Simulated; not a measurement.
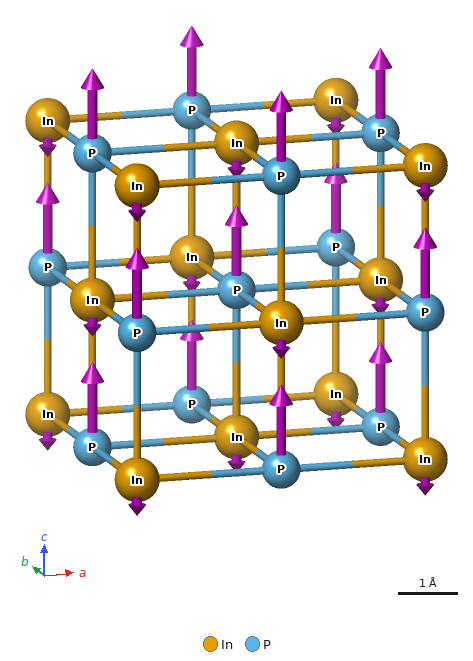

The lowest optical mode of a crystal of InP (a generated structure) at a fixed volume, space group Fm-3m (No. 225), at the zone centre. The purple arrows are the displacements of the atoms (eigenvector over the root of the mass), of arbitrary overall length and sign. Style: ball-and-stick. Shown: the conventional cell (4 times the calculation's cell), slightly off an axis. Lengths and directions refer to the drawn axes.

Level of theory: DFT LDA, scalar-relativistic, plane waves, PAW. (plane-wave cutoff 420 eV; k-point mesh 14 × 14 × 14; occupations fermi dirac; smearing width 0.15 eV; no spin polarisation)

The frequencies depend somewhat on the k-mesh and the smearing.

Q: Is this crystal at a minimum with respect to the drawn distortion?

A: Yes: this softest mode has a real frequency, and so have all others here. That speaks for this wave vector alone: the rest of the zone wasn't checked in this run. This is the T₁u mode (triply degenerate; one member of the set is drawn) at 250 cm⁻¹, the only optical level, infrared-active by symmetry. The P sublattice moves against the In sublattice, along c; it stretches the shortest In–P bonds (2.60 Å); the kinetic energy is shared as P 79 %, In 21 %. The crystal is a metal, so free carriers screen the infrared response.

The LDA phonon run behind this took 61 s of wall time on one thread (processor not recorded). The command was `dft run input.yaml --threads 1 --pin off --max-ram 1228MiB --backend cpu --events-out ev --progress --plain --runs-dir out`. The program was a development build.
